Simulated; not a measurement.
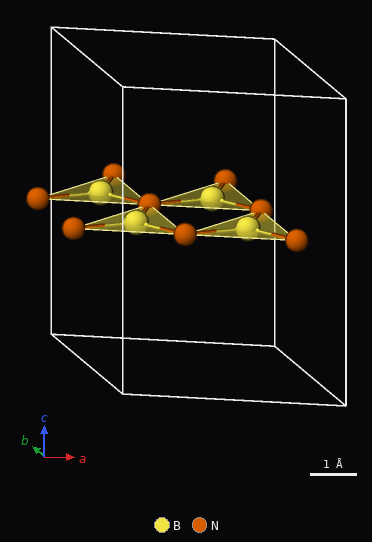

Figure 1. The structure as given in the input (polyhedral view of the 2 × 2 repeat of the cell, with the vacuum cut short, seen slightly off an axis; polyhedra are completed across the faces of the cell). An atom can appear more than once, as a periodic image.

**Band-structure calculation, with input and output: BN (part 1 of 2)**

System: BN (slab, 2 atoms in the cell).
Method: DFT, HSE06, plane waves, PAW, no spin polarisation (unnamed code).

The geometry comes from this level: r2SCAN (a point of a series of strains). It belongs to a series of runs on one base structure; here: uniaxial_y strain +4.0%.

The program's output
```
Warning: output.stress: scf.convergence.dr2_threshold = 1e-7 eV (the SCF's general default) is looser than the 2e-10 eV advised for a printed stress (1e-10 eV for each atom of the cell: 2). What an SCF threshold leaves in a stress goes as its square root, and in the free energy as the threshold itself, and one threshold admits the most on a small cell: of the crystals measured, under no hybrid functional and no lock of the moments, on runs that ended without the residual-converged pass, on stresses that held no estimate of that error, the worst erred by over 100 MPa in a component at 1e-7 eV an atom and by under 5 at 1e-10. Set scf.convergence.dr2_threshold to 2e-10 eV or tighter. The threshold is an SCF's pass mark: one that does not reach it within its budget of iterations ends unconverged, or closes short of it on a stop that the run arms, and scf.convergence.dr2_threshold's page says what that costs each kind of run
Warning: output.stress: scf.exx.energy_threshold = 1e-6 eV is looser than the 2e-8 eV advised for a stress under a hybrid functional (1e-8 eV for each atom of the cell: 2). Every SCF of the exchange loop can meet its threshold on dr2 while the loop round them stops early: no threshold on dr2 bounds what that leaves in the stress. Set scf.exx.energy_threshold to 2e-8 eV or tighter. The threshold is the loop's pass mark: a loop that does not reach it within its budget of cycles ends unconverged, and scf.exx.energy_threshold's page has the law
scf.n_extra_bands = 4 over 4 filled bands (N_el = 8.0): the run solves 8 bands
Engine: dft, x86_64-unknown-linux-gnu
Pseudopotentials: kind: paw
Pseudopotential: B, paw, valence charge 3, recommended cutoff 420 eV (normal), B.paw
Pseudopotential: N, paw, valence charge 5, recommended cutoff 420 eV (normal), N.paw
Functional definition: HSE06
  parameter a = 0.25
  parameter omega = 0.11/bohr
  exchange = pbe_x - a*pbe_x_sr(omega) + a*exact_x_sr(omega)
  correlation = pbe_c
davidson cushion auto → on  (no smearing: the cushion is to keep the highest requested band from converging to the state above it; pin scf.eigensolver.cushion to override)
Crystal: 2 atoms, lattice volume = 138.485 Å³
Basis set: ecut = 420 eV, 2753 PW (Γ), exchange–correlation on 36×36×360 points (8 copies of the dense FFT grid, shifted against one another)
Bands: 8, of which v1, the nominal top of the filled ones, is band 4 counted from 1 (3 counted from 0)
Symmetry: 4 space group operations
Space group: Amm2 (ITA 38), of the structure as read, at distance tolerance 5.2e-5 Å
k-points: 25 of 81 (time reversal used)
Non-local potential: B, projectors of the file, l = 0: 2, l = 1: 2, l = 2: 1
Non-local potential: N, projectors of the file, l = 0: 2, l = 1: 2, l = 2: 1
PAW form: soft (Blöchl's): semilocal exchange-correlation on the pseudo side does not see the compensation charge
PAW frozen core: B, regenerated for the run's functional, and the local potential with it (the file was generated under x = pbe(κ = 0.804, μ = 0.2195149727645171), c = pbe(β = 0.06672455060314922))
PAW frozen core: N, regenerated for the run's functional, and the local potential with it (the file was generated under x = pbe(κ = 0.804, μ = 0.2195149727645171), c = pbe(β = 0.06672455060314922))
PAW one-centre angular grid: B, 110 points (default); XC on 64 Gauss nodes
PAW one-centre angular grid: N, 110 points (default); XC on 64 Gauss nodes
Initial density: superposition of atomic densities (neutral atoms: chi_scale 0, normalization atom), corrected by the library's trained network
Initial wavefunctions: pseudopotential atomic-orbital guess
Functional: x = pbe(κ = 0.804, μ = 0.2195149727645171), c = pbe(β = 0.06672455060314922), warm-up for x = pbe(κ = 0.804, μ = 0.2195149727645171) + 0.25 (exact − pbe) at short range (hse, ω = 0.20786987370883472 Å⁻¹), c = pbe(β = 0.06672455060314922); HSE06 as pw.x's `hse` composes it (authors' and Libxc's form: `xc: wpbeh`)
SCF iter   1: F=—  HF=-542.371057 eV  |F-HF|=—  |Δ(HF+E_count)|=         —  Δρ=1.86e-3  dr2=2.11e-3  ethr=1.77e-3  ⟨swp⟩=14.5  Hψ=1573  notcnv=0
preconditioner: auto → none  [insulator: Δε(μ)=4.516 eV  Ē_g=15.519 eV  n_scr=12 (ndim 8)  ℏωp=8.9 eV  f_vac=0.823]
SCF iter   2: F=-542.371913 eV  HF=-542.371733 eV  |F-HF|=1.80e-4  |Δ(HF+E_count)|=   6.76e-4  Δρ=7.78e-4  dr2=3.57e-4  ethr=2.63e-5  ⟨swp⟩=4.8  Hψ=795  notcnv=0  defer=10
SCF 1 stopped early in 2 iterations: F = -542.371913 eV  dr2 = 3.57e-4
  greatest PAW one-centre occupation: 0.791 electrons in one spin orbital (limit 2), on the N atom at site 1 (counted from 0), in its partial waves of l = 0
Initial density: handed on by an earlier stage of this run
Initial wavefunctions: those handed on with the density
Functional: x = pbe(κ = 0.804, μ = 0.2195149727645171) + 0.25 (exact − pbe) at short range (hse, ω = 0.20786987370883472 Å⁻¹), c = pbe(β = 0.06672455060314922); HSE06 as pw.x's `hse` composes it (authors' and Libxc's form: `xc: wpbeh`)
Exchange kernel: α = 0.2500, screened, ω = 0.2079 Å⁻¹, Wigner–Seitz truncation, v(0) = 1046.6040 eV·Å³, q-mesh 9×9×1, nearest image of the exchange supercell L = 22.50 Å, pair-density grid 15×15×120, without the augmentation charges, whose exchange is taken in its separable form by FFT convolution over the k-point mesh (sized by the pseudopotential files, 15×16×180 at the most)
Frozen-core exchange: fock
SCF iter   1: F=—  HF=-542.446847 eV  |F-HF|=—  |Δ(HF+E_count)|=         —  Δρ=3.01e-3  dr2=8.98e-3  ethr=4.47e-5  ⟨swp⟩=10.0  Hψ=1270  notcnv=0
preconditioner: auto → none  [insulator: Δε(μ)=5.675 eV  Ē_g=17.431 eV  n_scr=12 (ndim 8)  ℏωp=8.9 eV  f_vac=0.825]
SCF iter   2: F=—  HF=-542.444112 eV  |F-HF|=—  |Δ(HF+E_count)|=   2.73e-3  Δρ=1.46e-3  dr2=1.41e-3  ethr=4.47e-5  ⟨swp⟩=3.2  Hψ=668  notcnv=0
SCF iter   3: F=—  HF=-542.446809 eV  |F-HF|=—  |Δ(HF+E_count)|=   2.70e-3  Δρ=6.87e-4  dr2=5.65e-4  ethr=1.38e-5  ⟨swp⟩=4.0  Hψ=688  notcnv=0  defer=5
iter 4 solved again at ethr=5.33e-8 eV; its pass at ethr=6.81e-6 eV (dr2=4.26e-6 eV) is discarded
SCF iter   4: F=—  HF=-542.446646 eV  |F-HF|=—  |Δ(HF+E_count)|=   1.63e-4  Δρ=8.74e-5  dr2=1.53e-5  ethr=5.33e-8  ⟨swp⟩=4.5  Hψ=1451  notcnv=0  defer=9
SCF iter   5: F=—  HF=-542.446708 eV  |F-HF|=—  |Δ(HF+E_count)|=   6.29e-5  Δρ=1.01e-4  dr2=1.20e-5  ethr=5.33e-8  ⟨swp⟩=5.0  Hψ=848  notcnv=0  defer=47
SCF iter   6: F=-542.446704 eV  HF=-542.446705 eV  |F-HF|=1.96e-7  |Δ(HF+E_count)|=   3.83e-6  Δρ=2.78e-5  dr2=1.26e-6  ethr=5.33e-8  ⟨swp⟩=5.2  Hψ=860  notcnv=0  defer=33
SCF 2 stopped early in 6 iterations: F = -542.446704 eV  dr2 = 1.26e-6
  Residual-converged pass: ⟨swp⟩=4.8  Hψ=631  notcnv=0  max |occ|·‖R‖ = 6.4e-6 eV (tolerance 6.7e-6 eV)  dr2=1.29e-6  dr2_onsite=3.38e-8  max |Δocc| = 0.0e0
  greatest PAW one-centre occupation: 0.793 electrons in one spin orbital (limit 2), on the N atom at site 1 (counted from 0), in its partial waves of l = 0
hybrid outer 1: dexx = +3.350e-3 eV, tail = 8.79e-6 eV
Exchange kernel: α = 0.2500, screened, ω = 0.2079 Å⁻¹, Wigner–Seitz truncation, v(0) = 1046.6040 eV·Å³, q-mesh 9×9×1, nearest image of the exchange supercell L = 22.50 Å, pair-density grid 15×15×120, without the augmentation charges, whose exchange is taken in its separable form by FFT convolution over the k-point mesh (sized by the pseudopotential files, 15×16×180 at the most)
Frozen-core exchange: fock
SCF iter   1: F=—  HF=-542.446741 eV  |F-HF|=—  |Δ(HF+E_count)|=         —  Δρ=2.20e-5  dr2=4.80e-7  ethr=5.50e-7  ⟨swp⟩=5.1  Hψ=705  notcnv=0
preconditioner: auto → none  [insulator: Δε(μ)=5.722 eV  Ē_g=17.472 eV  n_scr=12 (ndim 8)  ℏωp=8.9 eV  f_vac=0.828]
SCF iter   2: F=—  HF=-542.446741 eV  |F-HF|=—  |Δ(HF+E_count)|=   1.01e-7  Δρ=7.06e-6  dr2=5.02e-8  ethr=4.15e-9  ⟨swp⟩=5.8  Hψ=914  notcnv=0  defer=38
SCF iter   3: F=—  HF=-542.446742 eV  |F-HF|=—  |Δ(HF+E_count)|=   2.91e-7  Δρ=4.83e-6  dr2=2.88e-8  ethr=3.57e-10  ⟨swp⟩=4.3  Hψ=811  notcnv=0  defer=87
SCF iter   4: F=-542.446742 eV  HF=-542.446742 eV  |F-HF|=3.92e-10  |Δ(HF+E_count)|=   1.60e-9  Δρ=7.14e-7  dr2=3.67e-10  ethr=3.38e-10  ⟨swp⟩=3.9  Hψ=702  notcnv=0  defer=84
SCF 3 converged in 4 iterations: F = -542.446742 eV  dr2 = 3.67e-10
  Residual-converged pass: ⟨swp⟩=5.0  Hψ=662  notcnv=0  max |occ|·‖R‖ = 4.2e-7 eV (tolerance 4.4e-7 eV)  dr2=2.94e-10  dr2_onsite=3.91e-11  max |Δocc| = 0.0e0
```

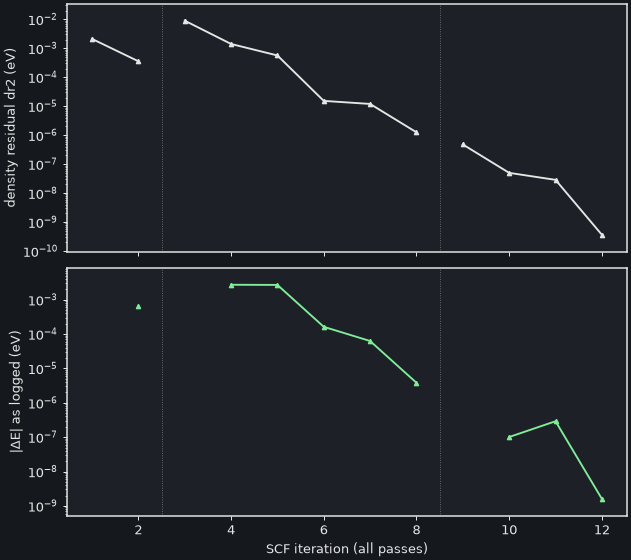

Figure 2. Convergence of the self-consistent field: density residual dr2 and size of the energy change against the SCF iteration. The run starts with a semilocal functional; after that each stretch between dotted lines is one SCF of the hybrid functional between two exact rebuilds of the exchange operator by the outer loop. Early passes are stopped at a loose threshold. The passes take 2, 6 and 4 iterations.

```
hybrid outer 2: dexx = +1.440e-7 eV, tail = 2.45e-9 eV, Δε = 1.97e-3 eV (about 3.98e-5 eV left of the loop's levels), ΔF = 1.68e-4 eV/Å (tail 9.53e-5)
NSCF: frozen V_eff on 5 k-points
WARN: The input density's exchange-correlation potential varies sharply where the density is thin. Do not read a vacuum level from v_tot or v_xc, or from such a field of the output density. On a cell that repeats whose density bears no net charge and no dipole along the vacuum's axis use v_es (v_loc + v_h of the components); under efield.dipole_correction with no amplitude use v_es + v_field, which holds any external_charges[].barrier, or the levels of the report's work_function block, which leave it out; under a non-zero efield.amplitude the vacuum is tilted and has no level; on a cell that repeats and bears such a dipole with no correction it is tilted too, and efield.dipole_correction with no amplitude gives each side of its ramp a level where efield: is served; in a cell that repeats whose density bears a net charge (total_charge, or a fill off its count) it is curved and has none; of a slab under crystal.periodic whose density bears no net charge use v_es, which has a level on each side, short of where the two are joined; of another it falls or rises all the way out and has none; of a slab beside external_charges read slab_vacuum_level instead, which it has where they leave it neutral. The grid or the basis barely resolves most such structure, and the values can differ between equally converged runs; as a rule a tighter scf.convergence.dr2_threshold does not remove it. Where the density itself ripples (under the LDA too) a higher basis.ecutwfc lessens it. The files hold the spikes' plane waves up to the density's cutoff. Files: v_tot and the like, and their columns of v_z.tsv (output.write_potential); v_xc and the like, and their columns of v_comp_z.tsv (output.write_potential_components); where files of the output density stand in their place, no point of their own thin density is over the threshold below, and this is of outcome.potential() and, of a run that writes arrays (npy), the arrays of these names. Measured: with its Gaussian average of σ = 0.25 Å subtracted twice, the exchange-correlation potential is over 0.1 eV at 8 of the grid points where the equally averaged density (valence and model cores) is under 1e-3 e/Å³, and 0.118 eV at the most among them, at an averaged density of 1.7e-7 e/Å³. See output.write_potential in the manual, Limitations
hybrid SCF converged: 2 outer / 10 inner (+2 warm-up), last move |dexx| = 1.44e-7 eV, tail = 2.45e-9 eV
Stability not checked: this state was not tested for a lower state beside it, because the functional holds exact exchange (a hybrid, or Hartree-Fock), whose exchange loop this test does not read (fock_operator; see scf.lower_state_search)
Free energy (F): -542.446742 eV
Frozen-core exchange: fock
Harris-Foulkes:  -542.446742 eV  (|F-HF|=3.92e-10)
Internal energy: -542.446742 eV  (E = F + TS)
E sigma→0 (E₀):  -542.446742 eV
Fermi energy:    -6.653193 eV
--- Per-component energies (eV) ---
  E_band       = -115.034895
  E_kinetic    = 180.563787
  E_local      = -6014.245369  (includes V_loc(G=0)·N_el)
  E_nonlocal   = 56.223928
  E_hartree    = 2905.308669
  E_xc         = -74.018685
  E_vxc        = -90.891478  (∫ρ·V_xc dr)
  E_exx        = -19.133424  (= α·E_x^exact, valence–valence)
  E_paw        = -204.838227  (= ΣΔE_a)
  E_vpaw       = -19.035836  (= ΣTr[D̂ρ^β])
  E_aug_tail   = 0.000100  (compensation charges beyond the density's cutoff)
  E_ewald      = 2627.727185
  E_core_change = -0.034703  (= ΣΔE_core)
  E_smearing   = -0.000000  (= −TS)
  E_closure    = -0.000002  (closes the sum)
  Σ components = -542.446742   (vs F -542.446742, Δ=-1.14e-13)
--- Forces (eV/Å), atoms counted from 1 ---
  atom   1  B     -0.00000000     0.00499517     0.00000000
  atom   2  N      0.00000000    -0.00501439    -0.00000000
  max |Σ_I F_I| component: 1.92e-5 eV/Å
--- 2D stress c σ (N/m, compression-positive) ---
       -2.907995       0.000000       0.000000
        0.000000     -11.755579       0.000000
        0.000000       0.000000       0.000000
  P = ½ c Tr σ = -7.3318 N/m
--- Band table (eV; the first three rows and the last of 25) ---
  k-point 0: bands = ["-25.7688", "-12.0886", "-8.4591", "-8.0976", "-0.9282", "-0.1405", "0.4318", "0.7033"]
  k-point 1: bands = ["-25.5337", "-11.7656", "-9.5037", "-8.4972", "-0.5404", "0.2135", "0.8023", "1.0594"]
  k-point 2: bands = ["-24.8571", "-11.8306", "-10.8267", "-9.3700", "0.5600", "1.2394", "1.9005", "2.0959"]
  k-point 24: bands = ["-23.0836", "-14.4139", "-12.3357", "-8.3462", "1.0731", "3.7358", "4.6558", "5.1613"]
  the weakly bound empty levels are not read free of the cell's end (exact_exchange)
```

The HSE06 single point behind this (2 atoms in its input) took 28 s on 4 threads of AMD EPYC 9R45 (Zen 5), with a peak memory of 1.3 GiB. Command: `dft run input.yaml --threads 4 --pin off --max-ram 5529MiB --backend cpu --events-out ev --progress --plain --runs-dir out`. The host was shared, so the time is rough. The unnamed code was a development build.
